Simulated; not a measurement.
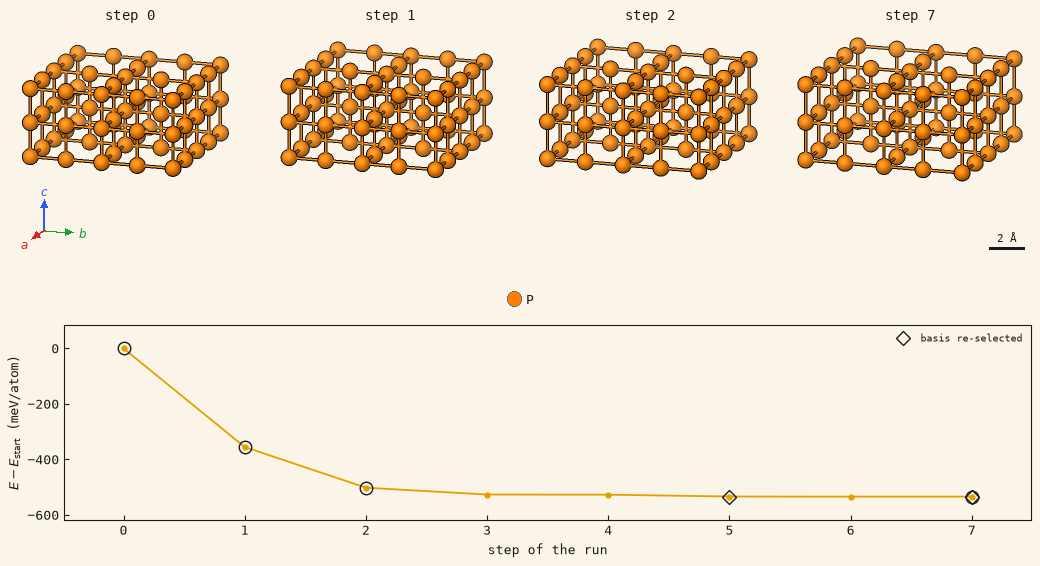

Frames of a relaxation of a crystal of P (a generated structure, set up in P4/mmm) (coarse preliminary run), marked on the history of the run. A ball-and-stick model of the cell of the calculation, repeated 2 × 2 × 2 with one cell outlined, seen slightly off an axis.

All numbers below come from DFT PBE, scalar-relativistic, plane waves, PAW. (plane-wave cutoff 420 eV; k-point mesh 4 × 4 × 8; occupations gaussian; smearing width 0.1 eV; no spin polarisation; cell and atoms relaxed; force threshold 0.04 eV/Å; at most 70 steps)

What happens along the run?

Answer. No atom moves by more than 0.005 Å relative to the cell. The drawn cell changes as follows: a = b 4.404 → 4.828 Å (+9.6 %), c 2.057 → 2.281 Å (+10.8 %); the volume changes by +33.2 %. Among the contacts that change: P–P 2.057 → 2.281 Å, P–P 2.202 → 2.414 Å. The space group stays P4/mmm (No. 123). The energy falls by 534 meV per atom in 5 accepted moves (7 points after the start). All forces vanish by symmetry, so only the cell relaxes. Pressure: 50.32 GPa at the start and 0.06 GPa at the end. At 2 points the geometry stayed and the basis and grid were re-selected for the new cell (energy shift of 6.7 meV per atom at most each time). The run took 9.8 s on 1 thread of Intel(R) Xeon(R) Platinum 8488C (Sapphire Rapids), on a shared host, peak memory 0.37 GiB. Energy changes below include the shifts from bases selected anew. From step 0 to 1: volume +10.6 %, energy −355 meV per atom. From step 1 to 2: volume +10.8 %, energy −147 meV per atom. From step 2 to 7: volume +8.6 %, energy −32.2 meV per atom.

Limits of the set-up: the k-point mesh may be coarse for a cell with partly filled bands.
